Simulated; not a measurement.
System: SnTe.

```
Sn Te
1.0
     3.24132    0.00000   -3.24132
    -3.24132    3.24132    0.00000
     6.25761    6.25761    6.25761
Sn Te
3 3
Direct
  0.00000 0.00000 0.00000
  0.66667 0.33333 0.33333
  0.33333 0.66667 0.66667
  0.33333 0.66667 0.16667
  0.00000 0.00000 0.50000
  0.66667 0.33333 0.83333
```

Space group R-3m; started from the rocksalt prototype, which need not be the ambient phase; changed on purpose from its base cell (epitaxial 111 strain +1.6%).

Computed with an electronic-structure code, DFT, HSE06, plane waves, PAW.

### What can the converged valence pseudo-density and electron localisation function tell about the bonding?

Sn–Te (3.20 Å): ρ is about 0.21 e/Å³ halfway; the ELF peaks at about 0.65 in the valence shell of Te, 1.3 Å from its nucleus, and drops to about 0.30 between the two atoms.

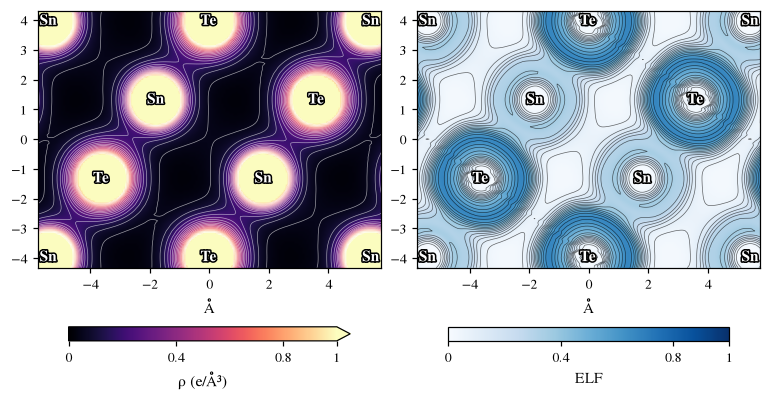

Computed valence pseudo-density and electron localisation function on the (110) plane of the conventional cell, in this order. 

In a PAW calculation such maps are meaningful between the atoms, not at the nuclei.

Run time: the HSE06 single point behind this (2 atoms in its input) took 71 s (wall time) on 4 threads of Intel Xeon 6975P-C (Granite Rapids). Launch command: `dft run input.yaml --threads 4 --pin off --max-ram 3686MiB --backend cpu --events-out ev --progress --plain --runs-dir out`. The host was shared, so the time is rough. The program was a development build.
